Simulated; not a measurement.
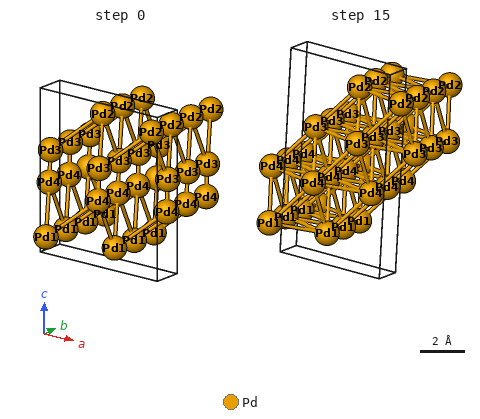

The structure of solid Pd (built on the F_12 type) (coarse preliminary run) before (left) and after (right) a relaxation, at one scale.

The picture is a ball-and-stick view of the conventional cell (2 times the calculation's cell), repeated 1 × 3 × 1 with one cell outlined, seen slightly off an axis. Lengths and directions refer to the drawn axes.

Case: F type (C2/m, No. 12).

Level of theory: DFT PBE, scalar-relativistic, plane waves, PAW. Set-up: plane-wave cutoff 420 eV; k-point mesh 6 × 6 × 4; occupations gaussian; smearing width 0.1 eV; no spin polarisation; cell and atoms relaxed; force threshold 0.04 eV/Å; at most 70 steps.

Question: What changed between the two?

Answer: The largest moves relative to the cell, 0.96 Å, are those of Pd3 and Pd4. Pd4 goes roughly along −a. Cell: a 5.656 → 4.805 Å (−15.0 %), b 3.373 → 2.767 Å (−18.0 %), c 7.490 → 9.353 Å (+24.9 %), β 102.2° → 100.1°. Volume −12.4 %. Some distances before and after: Pd1–Pd2 1.481 → 2.806 Å, Pd3–Pd4 1.487 → 2.787 Å, Pd3–Pd4 (another image) 3.811 → 2.796 Å, Pd1–Pd2 (another image) 3.805 → 2.815 Å. New near contacts form: Pd1–Pd2 (3.81 → 2.81 Å), Pd3–Pd4 (3.81 → 2.80 Å). Among the angles between lasting bonds that change: Pd2–Pd3–Pd4 127.1° → 179.8°, Pd1–Pd2–Pd3 147.1° → 111.0°, Pd2–Pd3–Pd4 143.1° → 120.5°. The space group, which depends on the tolerance, stays C2/m (No. 12). Over 13 accepted moves (15 points after the start) the energy falls by 13718 meV per atom. Largest force component: 120 eV/Å at the start, 0.0035 eV/Å at the end. Pressure: 258.24 GPa at the start and −0.01 GPa at the end. The SCF was repeated twice at an unchanged geometry on a basis and grid sized afresh for the cell, which shifted the energy by 19.6 meV per atom at most.

The PBE cell relaxation behind this (4 atoms in its input) took 2 min of wall time on one thread (processor not recorded). The program was a development build.
